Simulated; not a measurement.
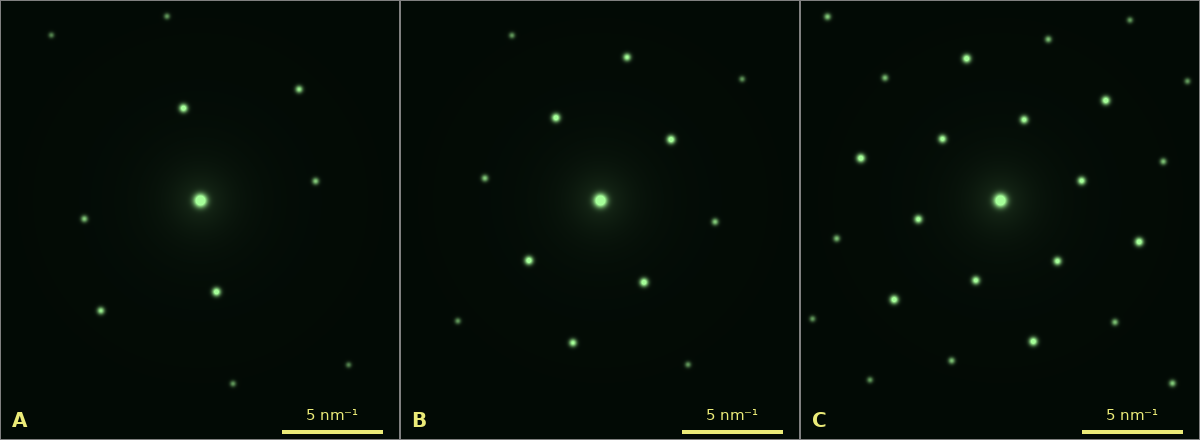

Computed electron diffraction patterns, 200 kV, single scattering only, B = 0.5 Å².

All three come from W, space group P6_3/mmc (No. 194), a = 2.753 Å, c = 4.892 Å (hexagonal axes). Structure: the input geometry of an electronic-structure calculation (not necessarily at equilibrium); the starting structure was generated, so it need not be a known form of this composition.

Q: Assign the zone axes [001], [211], [311] to A, B and C.

A: A is [311]: oblique net of 0 1 -1 at d = 2.14 Å and -1 1 2 at d = 1.71 Å, at 89.1°. B is [211]: centred rectangular net of 0 1 -1 at d = 2.14 Å and -1 1 1 at d = 2.14 Å, at 77.8°. C is [001]: hexagonal net of 1 -1 0 at d = 2.38 Å and 1 0 0 at d = 2.38 Å, at 60.0°.

Run time: the run behind this (2 atoms in its input) took 3.1 s of wall time on 2 threads of Arm Neoverse V1. The host was shared, so the time is rough. The program was a development build.
